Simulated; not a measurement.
Input file:

```
crystal:
  lattice:
    - [0.0, 2.7330425439, 2.7330425439]
    - [2.7330425439, 0.0, 2.7330425439]
    - [2.7330425439, 2.7330425439, 0.0]
  atoms:
    - { symbol: Li, position: [0.0, 0.0, 0.0] }
    - { symbol: Cl, position: [0.25, 0.25, 0.25] }
kpoints:
  mp_grid: { grid: [8, 8, 8] }
  band_path:
    path:
      - [0.0, 0.0, 0.0]
      - [-0.5, -0.5, 0.0]
      - [-0.375, -0.375, 0.25]
      - [-0.375, 0.0, 0.375]
      - [0.0, 0.0, 0.5]
      - [-0.5, -0.25, 0.25]
    npoints: 1
hamiltonian:
  xc: r2scan
scf:
  occupations: { method: fixed }
  n_extra_bands: 4
output:
  forces: true
  stress: true
  eigenvalues: true
  write_density: true
  write_potential: true
  elf: true
  volumetric_format: npy
```

Run with:

```sh
dft run input.yaml --threads 4 --pin off --max-ram 4608MiB --backend cpu --events-out ev --progress --plain --runs-dir out
```

Below, planes, directions and counts refer to the conventional cell (a = 5.47 Å, b = 5.47 Å, c = 5.47 Å, α = 90.00°, β = 90.00°, γ = 90.00°).

Space group F-43m; started from the zincblende prototype, which need not be the ambient phase.

These are results of DFT, r2SCAN, plane waves, PAW, not measurements.

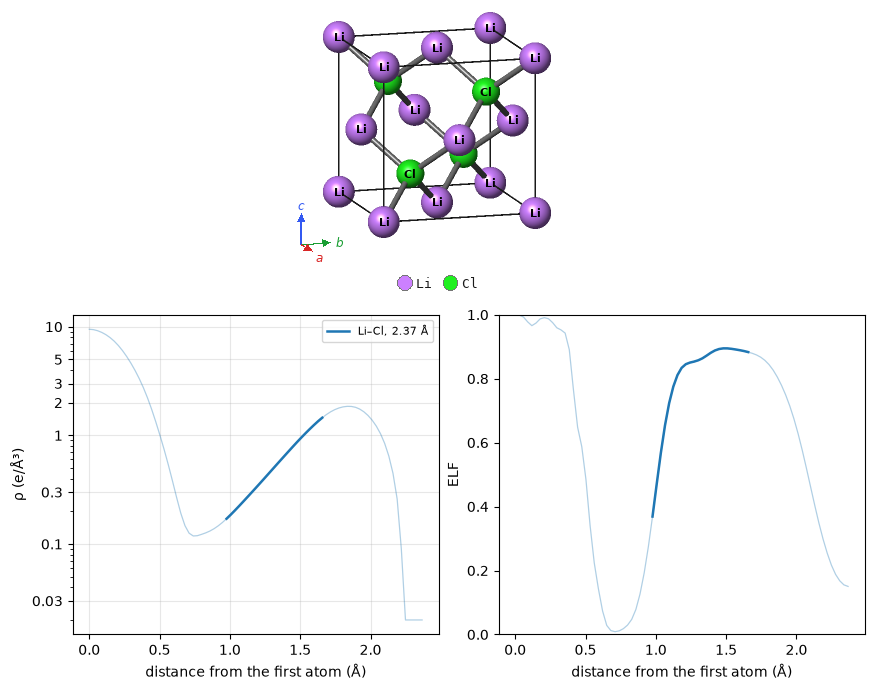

LiCl. Valence electron density and electron localisation function along straight lines between neighbouring atoms. Thin, pale parts lie inside the atomic spheres. The structure is drawn too.

Core electrons are frozen (PAW), and the valence fields are smoothed inside the atomic spheres.

What can be read from the curves?

Li–Cl (2.37 Å): ρ is about 0.33 e/Å³ halfway; the ELF peaks at about 0.90 in the valence shell of Cl, 0.9 Å from its nucleus, and falls to about 0 next to Li; a closed-shell, largely ionic contact.

The r2SCAN single point behind this (2 atoms in its input) took 2 s of wall time on 4 threads of Arm Neoverse V1, with a peak memory of 0.4 GiB. The host was shared, so the time is rough. The program was a development build.
